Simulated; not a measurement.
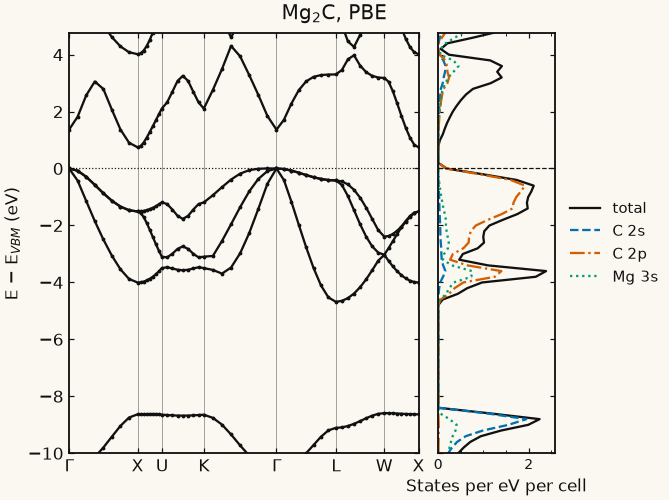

Describe the figure.

Band structure and density of states of Mg$_{2}$C, space group Fm-3m, 3 atoms in the cell. Computed with an electronic-structure code: DFT, PBE, PAW with the program's default frozen-core files, scalar-relativistic, no spin polarisation, 10×10×10 k mesh, 420 eV cutoff. Energies are counted from the top of the valence band. The path runs straight from each named point to the next. The partial curves are projected on Löwdin-orthogonalised atomic shells; they sum to less than the total at higher energies, where shells without a projector contribute.

The bands leave a gap. The gap along this path is 0.74 eV and indirect, from the valence-band top at Γ to the conduction-band bottom at X; the smallest direct gap is 1.36 eV, at Γ. Three bands meet at the valence-band top at Γ: it is triply degenerate (spin aside). The top valence band spans 2.4 eV and the lowest conduction band 3.6 eV. The direct gaps are 5.57 eV at W, 3.30 eV at K and 3.72 eV at L.

Cost: the run behind this (3 atoms in its input) took 19 s of wall time on one thread (processor not recorded). The program was a development build.
